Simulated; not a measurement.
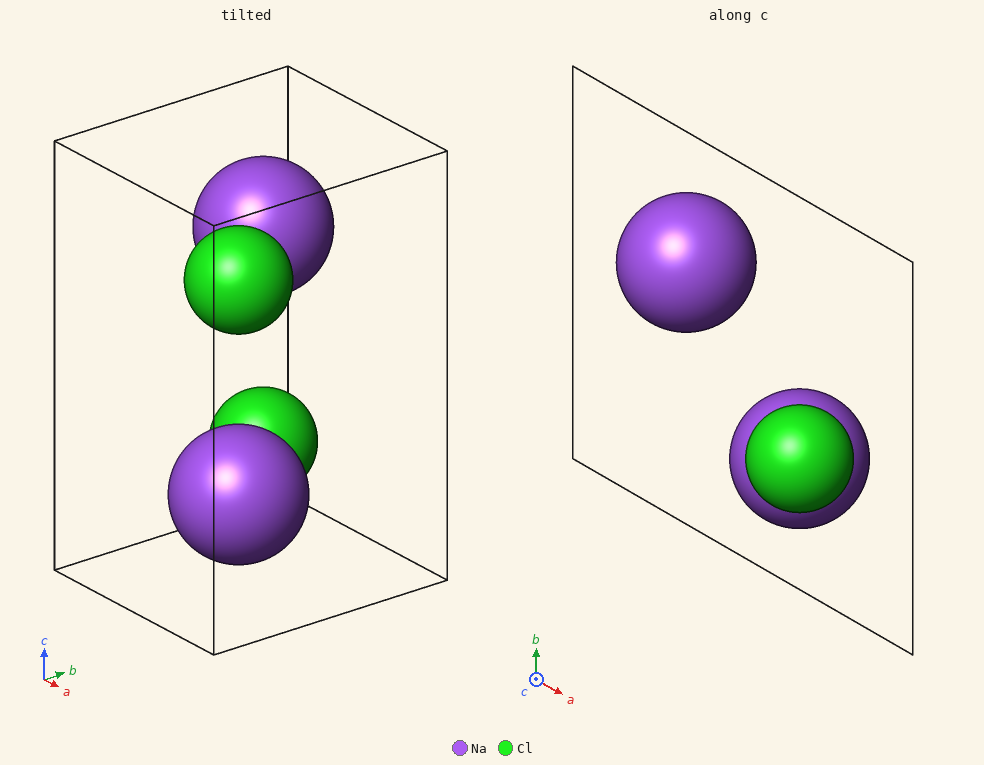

The figure gives a spheres-only picture of the atoms, viewed slightly off an axis and along the c axis. Thin lines show the conventional unit cell, with boundary atoms drawn in all their periodic places.

NaCl, space group P6_3/mmc (No. 194), a = 4.721 Å, b = 4.721 Å, c = 5.274 Å, α = 90.00°, β = 90.00°, γ = 120.00°. The initial geometry was a structure type filled with these elements by a generator (whether the compound takes this form wasn't checked). The cell was then strained or its atoms displaced on purpose. It was the input of a calculation with the program.

This one geometry was computed with an electronic-structure code (DFT, plane waves, PAW) at three levels of theory: r2SCAN, HSE06 and PBE. It was relaxed with r2SCAN and then strained.

Q: How does the band gap change with the level of theory?

A: PBE: a gap of 5.01 eV, direct; r2SCAN: a gap of 5.62 eV, direct; HSE06: a gap of 6.32 eV, direct.

Q: Collect the results in a table.

A:
| level | cutoff (eV) | k-mesh of the run's cell | gap (eV) | pressure (GPa) |
| --- | --- | --- | --- | --- |
| r2SCAN | 500 | 6×6×6 | 5.62 | 1.7 |
| HSE06 | 420 | 6×6×4 | 6.32 | 2.1 |
| PBE | 420 | 6×6×6 | 5.01 | 2.6 |

Gaps are taken on the k-mesh, the band path or extra points of each run.

Wall times with 4 atoms in the input: PBE single point, 0.46 s; r2SCAN single point, 0.95 s; HSE06 single point, 19 s. They ran on 4 threads of AMD EPYC 9R45 (Zen 5). Launch command: `dft run input.yaml --threads 4 --pin off --max-ram 3686MiB --backend cpu --events-out ev --progress --plain --runs-dir out`. This isn't a like-for-like benchmark. The hosts were shared, and the program was a development build.
